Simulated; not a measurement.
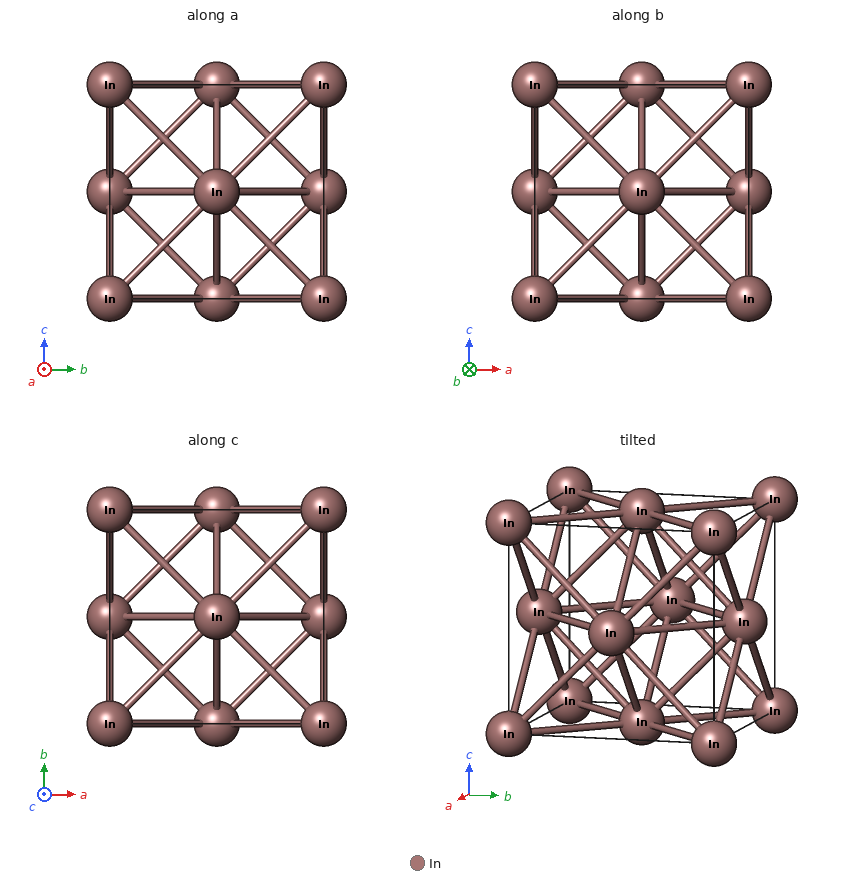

Ball-and-stick drawing of the structure, looking along the a axis, along the b axis, along the c axis and slightly off an axis. Thin lines show the conventional unit cell, with boundary atoms drawn in all their periodic places.

Lattice parameters: a = 4.615 Å, b = 4.615 Å, c = 4.615 Å, α = 90.00°, β = 90.00°, γ = 90.00°.

**Record the structure as a table of Wyckoff sites.**

Space group Fm-3m (No. 225).
| atom | site | x | y | z |
| --- | --- | --- | --- | --- |
| In | 4a | 0.0000 | 0.0000 | 0.0000 |

It goes back to a structure type filled with this element by a generator (whether the element takes this form wasn't checked). Earlier steps of the study may have refined or changed the cell and positions. It was the input of a calculation with the program.

Timing: the run behind this took 2.5 s on 2 threads (processor not recorded). The program was a development build.
